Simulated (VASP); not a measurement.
```
Ca Se
1.0
     4.21806    0.00000    0.00000
     0.00000    4.21806    0.00000
     0.00000    0.00000   22.94786
Ca Se
4 4
Direct
  0.00000 0.00000 0.30928
  0.50000 0.50000 0.43327
  0.00000 0.00000 0.56673
  0.50000 0.50000 0.69072
  0.50000 0.50000 0.30251
  0.00000 0.00000 0.43597
  0.50000 0.50000 0.56403
  0.00000 0.00000 0.69749
```

Level of theory: VASP 6.6.1, Kohn-Sham DFT of a periodic cell, PBE, VASP PAW PBE potentials, recommended.

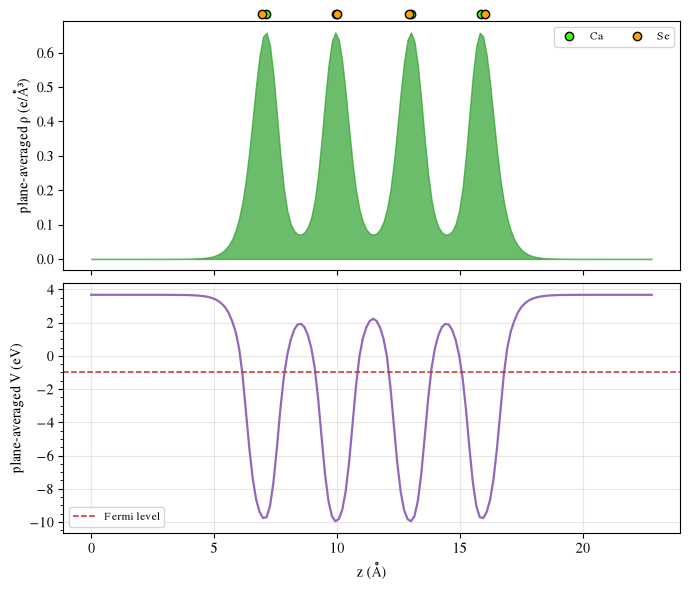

CaSe (slab). Plane average of the electrostatic potential (local pseudopotential plus Hartree) felt by an electron and of the valence electron density across the slab. Circles mark the heights of the atoms.

Core electrons are frozen (PAW), and the valence fields are smoothed inside the atomic spheres.

Question: How far above the Fermi level of the calculation is the vacuum level?

Answer: 4.7 eV. The slab has a gap, so the Fermi level lies inside it and this isn't a work function in the metallic sense.

Question: How thick is the slab, and how wide the vacuum?

Answer: The outermost nuclei are 9.1 Å apart, in 4 atomic planes; the empty part of the cell is 13.9 Å wide.

Run time: the VASP run behind this took 2.4 min (wall time) on 2 MPI ranks of Intel Xeon 6975P-C (Granite Rapids). Command: `mpirun -np 2 vasp_std > vasp.out`. The host was shared with other jobs.
